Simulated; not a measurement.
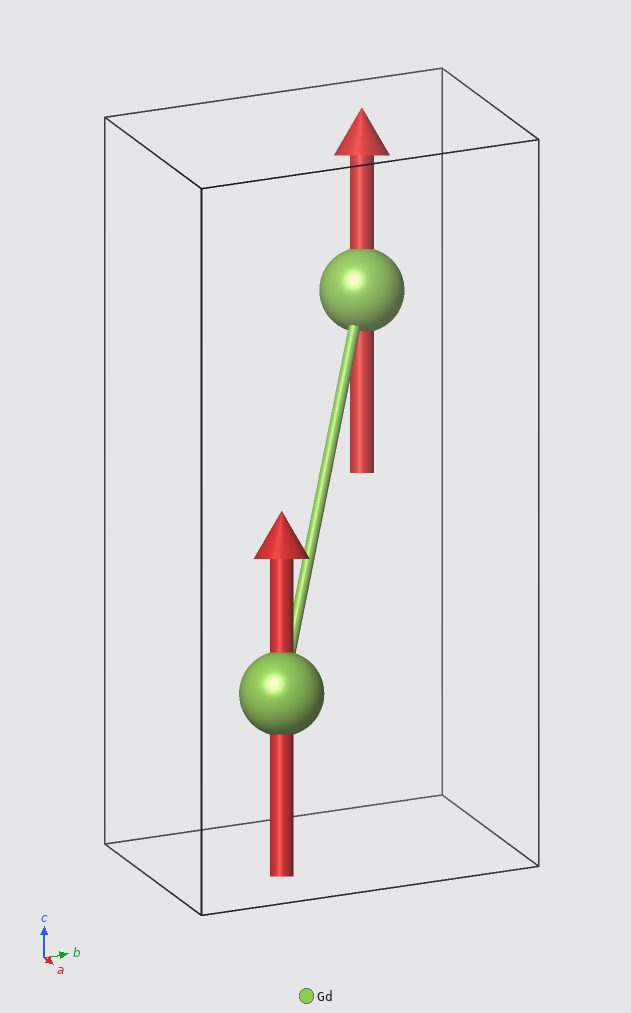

This ball-and-stick model is shown slightly off an axis. The simulation cell is drawn as a box. Arrows are the site magnetic moments above 0.25 μB; longer means larger, and red and blue are up and down (without spin-orbit coupling the axis itself is arbitrary).

This is the state reached for Gd. Calculation details: unnamed code, DFT HSE06, scalar-relativistic, plane waves, PAW; 600 eV cutoff, an 8×8×4 grid in reciprocal space, Gaussian smearing of 0.05 eV, collinear spins.

**What is the magnetic arrangement?**

Ferromagnetic (within this cell). Site moments: 2 Gd +7.6 μB. The net spin moment of the whole cell is 15.8 μB, including what lies between the atoms and on sites without an arrow.

The cell started as the standard structure of this element. The cell was then set to another volume. It was run through an electronic-structure code as a DFT input.

The HSE06 single point behind this (2 atoms in its input) took 2 min on 4 threads (processor not recorded). The command was `dft run input.yaml --threads 4 --pin off --max-ram 8192MiB --backend cpu --events-out ev --progress --plain --runs-dir out`. The program was a development build.
